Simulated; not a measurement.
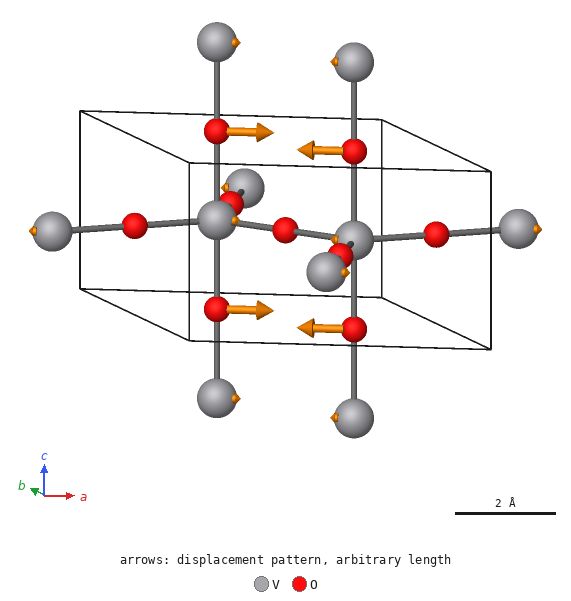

One vibrational mode of a crystal of V$_{2}$O$_{5}$ (a generated structure) at the zone centre. Displacements are drawn as orange arrows; their common scale and sign are arbitrary. Style: ball-and-stick. Shown: the cell of the calculation, slightly off an axis.

Computed with DFT PBE, scalar-relativistic, plane waves, PAW. (plane-wave cutoff 420 eV; k-point mesh 6 × 6 × 10; occupations gaussian; smearing width 0.01 eV; no spin polarisation)

Frequencies are those without the non-analytic (LO–TO) term.

Give the symmetry, activity and frequency of this mode.

This is the E₂g mode (doubly degenerate; one member of the set is drawn) at 34.7 meV, optical level 5 of 12, counted from below (4 lower levels are imaginary, so the structure is unstable), Raman-active by symmetry. The O (3g) atoms stay at rest; all motion is along a; atoms of one kind move against one another, with no net shift of any sublattice; it mainly bends the O–V bonds; the kinetic energy is shared as O 92 %, V 8 %.

Run time: the PBE phonon run behind this took 8.4 min on one thread of Arm Neoverse V1, with a peak memory of 1.4 GiB. Launch command: `dft run input.yaml --threads 1 --pin off --max-ram 2560MiB --backend cpu --events-out ev --progress --plain --runs-dir out`. The host was shared, and the program was a development build.
